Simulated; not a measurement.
System: zincblende CdSe, space group F-43m, 2 atoms in the primitive cell, relaxed with r2SCAN; unstrained, cubic a = 6.136 Å. The cell is strained along z with the other two lengths held; symmetry fixes the atoms. Points keep the names of the unstrained cell; those that the strain makes unlike carry their directions on the cubic axes x, y, z. Level of theory: PBE, built-in PAW set, no spin polarisation, no spin-orbit coupling, 8×8×8 k mesh, 420 eV cutoff, Fermi-Dirac smearing of 0.02 eV.

At 0 % the lowest conduction levels at the points plotted lie 0.56 eV (Γ), 2.36 eV (L), 3.20 eV (X [100]/[010]) and 3.20 eV (X [001]) above the valence top at Γ.

Question: How does each level move from −4.15 % to +4.62 %?

Answer: Γ falls by 0.15 eV, L goes from 2.32 through a maximum of 2.36 eV near 0 % to 2.24 eV, X [100]/[010] rises by 0.09 eV and X [001] rises by 0.37 eV. Unstrained, the X points are equivalent. At +4.62 % the lowest conduction level is 3.18 eV at X [100]/[010] and 3.32 eV at X [001] above the valence top, a splitting of 0.13 eV, or 29 meV for each 1 % of strain on average. The lowest is the one at Γ, over the whole range, so among these points the gap stays direct.

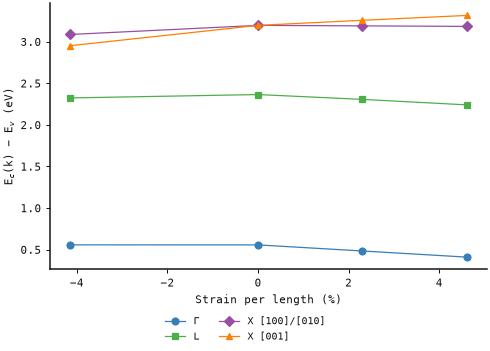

Lowest conduction level at each named k point, counted from the valence-band top at Γ.

| strain | Γ (eV) | L (eV) | X [100]/[010] (eV) | X [001] (eV) |
| --- | --- | --- | --- | --- |
| −4.15 % | 0.56 | 2.32 | 3.09 | 2.95 |
| 0 % | 0.56 | 2.36 | 3.20 | 3.20 |
| +2.3 % | 0.48 | 2.31 | 3.19 | 3.26 |
| +4.62 % | 0.41 | 2.24 | 3.18 | 3.32 |

The strain splits the threefold valence top at Γ, and levels count from its highest part. Spin-orbit coupling is left out, which matters for Se. LDA, GGA and most meta-GGA functionals understate gaps. The usual form of CdSe is wurtzite, though both occur.

Cost: 4 timed runs behind this (PBE single point; inputs of 2 atoms) needed 1.4 to 2.6 s of wall time each, on 4 threads of Intel Xeon at 2.7 GHz (where recorded). Some hosts were shared, so the times are rough. The program was a development build.
